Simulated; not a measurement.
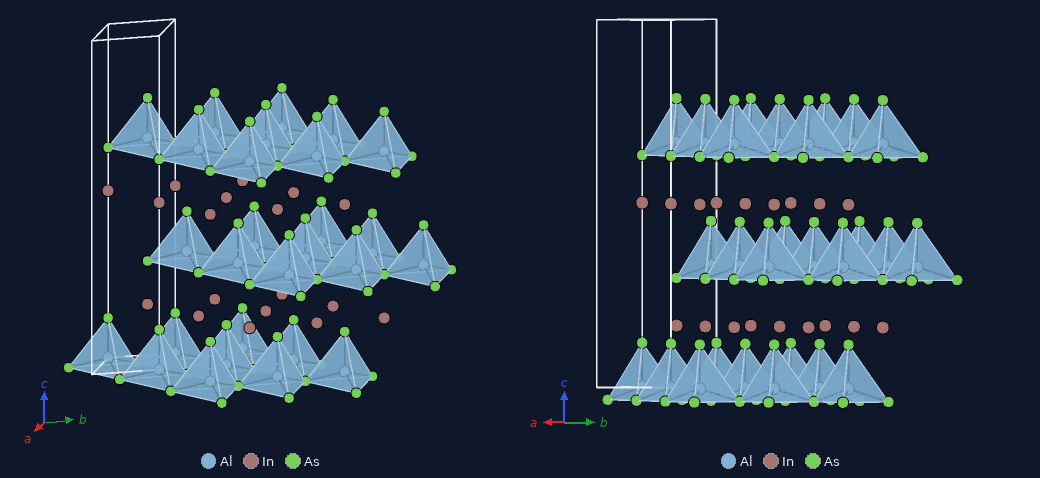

Polyhedra are drawn about Al (bonds: Al–As below 2.8 Å); other atoms are plain spheres. Two views of the same piece.

AlInAs₂ (space group R3m, No. 160). Coordinates: the input geometry of an electronic-structure calculation (not necessarily at equilibrium); the starting structure was generated, so it need not be a known form of this composition.

### What figure surrounds each Al atom, and what does it share with the other drawn polyhedra?

Al: AlAs4 tetrahedron, sharing corners with six neighbours.

### What is the connectivity of the polyhedra: isolated, groups, chains, layers or framework?

They form layers of corner-sharing tetrahedra parallel to (001). Their corner atoms also have In as close neighbours (those links are not drawn).

### How far apart are the centres of linked polyhedra?

Centre to centre across a shared corner: 4.16 Å.

Cost: the r2SCAN dynamics run behind this (4 atoms in its input) took 7.1 min (wall time) on 4 threads (processor not recorded). The program was a development build.
